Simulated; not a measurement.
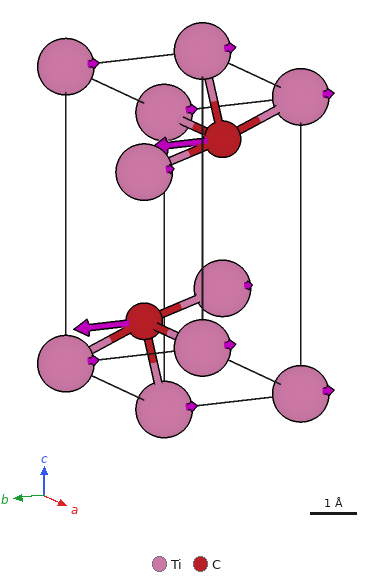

Phonons of solid Ti3C2 (a generated structure), space group P-3m1 (No. 164), at the zone centre. The optical levels lie at 166 (×2), 268, 271 (×2), 370, 502, 610 (×2), 612 (×2), 616 cm⁻¹. One mode is drawn. The purple arrows give the relative displacements of the atoms. Style: ball-and-stick. Shown: the cell of the calculation, from a free direction.

Method: DFT PBE, scalar-relativistic, plane waves, PAW. Settings: plane-wave cutoff 420 eV; k-point mesh 12 × 12 × 6; occupations fermi dirac; smearing width 0.15 eV; no spin polarisation.

The frequencies depend somewhat on the k-mesh and the smearing.

Which of these frequencies is the drawn mode's?

The level at 612 cm⁻¹. This is the E_u mode (doubly degenerate; one member of the set is drawn), optical level 7 of 8, counted from below, infrared-active by symmetry. The C sublattice moves against the Ti (1a) and Ti (2d) sublattices, along b; the kinetic energy is shared as C 85 %, Ti 15 %. In this calculation the crystal has no gap, so free carriers would screen its infrared response.

The PBE phonon run behind this took 41 min of wall time on one thread of Intel Xeon Platinum 8259CL (Skylake/Cascade Lake), with a peak memory of 1.9 GiB. Command: `dft run input.yaml --threads 1 --pin off --max-ram 2560MiB --backend cpu --events-out ev --progress --plain --runs-dir out`. The host was shared with other jobs. The program was a development build.
